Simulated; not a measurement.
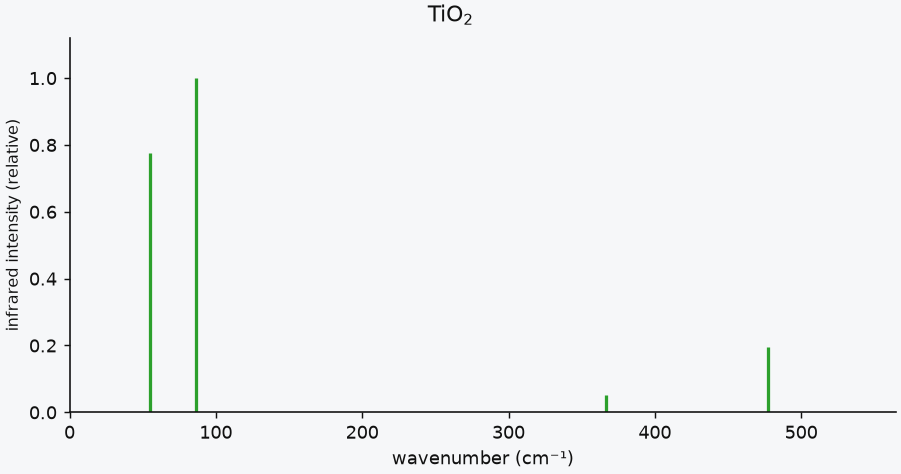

The picture above shows the infrared spectrum of the zone-centre phonons for TiO₂, space group P4_2/mnm (No. 136) (cell built by us, not taken from a database). The spectrum is scaled to its strongest line. These are zero-field (TO) frequencies; inactive modes don't show.

Structure:
```
Ti O
1.0
     4.59128    0.00000    0.00000
     0.00000    4.59128    0.00000
     0.00000    0.00000    2.93900
Ti O
2 4
Direct
  0.00000 0.00000 0.00000
  0.50000 0.50000 0.50000
  0.30444 0.30444 0.00000
  0.19556 0.80444 0.50000
  0.80444 0.19556 0.50000
  0.69556 0.69556 0.00000
```

Computed with an electronic-structure code: perturbation theory at the zone centre of a relaxed insulator, optical modes (intensities summed over a level), dielectric tensors and Born charges, a negative frequency is imaginary, spin-unpolarised plane waves. Level: PBEsol.

periodic directions 3; potentials PAW; wave cutoff 420 eV; k mesh 4×4×8.

> Which are the strongest infrared lines?

The strongest infrared line is at 86.4 cm⁻¹, followed by 55.3 (77 % of it) and 477.6 (19 % of it).

Note: response not fully shown to be converged on the k mesh.

The PBEsol phonon run behind this took 42 s on 4 threads of Arm Neoverse V1, with a peak memory of 0.84 GiB. Command: `dft run input.yaml --threads 4 --pin off --max-ram 7372MiB --backend cpu --events-out ev --progress --plain --runs-dir out`. The host was shared, and the program was a development build.
